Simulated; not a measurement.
System: TiO₂, space group C2/m, 6 atoms in the cell.

```xyz
6
Lattice="4.4967 -1.4938 -0.0060 4.4967 1.4938 -0.0060 -0.8893 0.0000 5.0831" Properties=species:S:1:pos:R:3 pbc="T T T"
Ti    2.2260    0.0000    1.3304
Ti    5.8782    0.0000    3.7408
O     5.4438    0.0000    1.9298
O     0.4630    0.0000    4.4972
O     2.6604    0.0000    3.1414
O     7.6413    0.0000    0.5740
```

Level of theory: DFT r2SCAN, scalar-relativistic, plane waves, PAW, no spin polarisation, 8×8×6 k mesh, Gaussian smearing of 0.02 eV.

What will the band structure and density of states look like? The path is Γ–C|C2–Y2–Γ–M2–D|D2–A–Γ|L2–Γ–V2.

The material is gapped. The gap along this path is 3.04 eV and indirect, from the valence-band top between Γ and C to the conduction-band bottom between C2 and Y2; the smallest direct gap is 3.14 eV, at Γ. The top valence band spans 0.9 eV and the lowest conduction band 0.6 eV. The direct gaps are 3.73 eV at M2, 3.78 eV at A and 3.14 eV at Γ. By projected weight, the top eV of the valence band is O 2p almost alone; the bottom eV of the conduction band is Ti 3d (85 %). The gap is of charge-transfer type, from anion p to metal d states.

The structure is an invented one, so it need not be a known or stable phase.

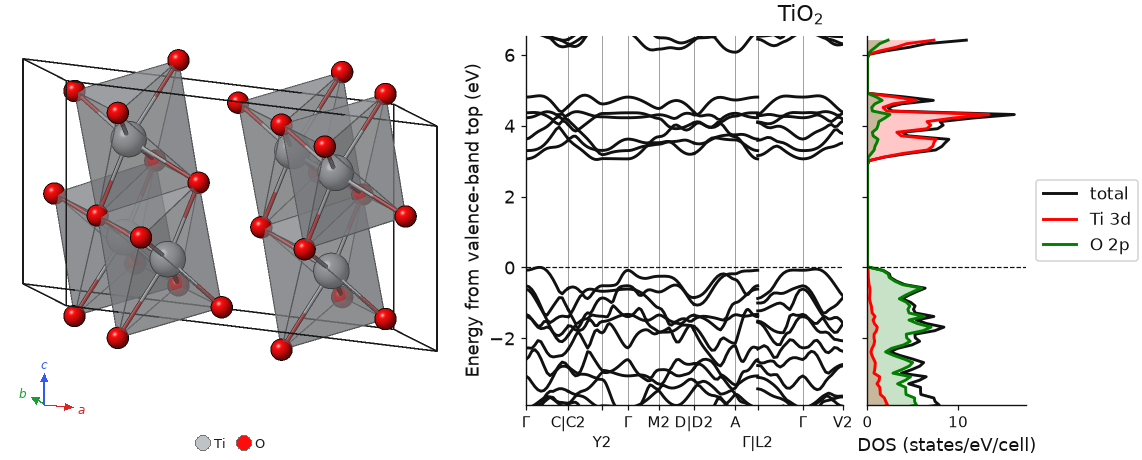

Band structure and density of states, beside the structure. Energies are counted from the top of the valence band. The partial curves are projected on Löwdin-orthogonalised atomic shells.

Cost: the r2SCAN single point behind this (6 atoms in its input) needed 2.6 min of wall time on one thread of Arm Neoverse V2, with a peak memory of 0.98 GiB. The command was `dft run input.yaml --threads 1 --pin off --max-ram 2560MiB --backend cpu --events-out ev --progress --plain --runs-dir out`. The host was shared with other jobs. The program was a development build.
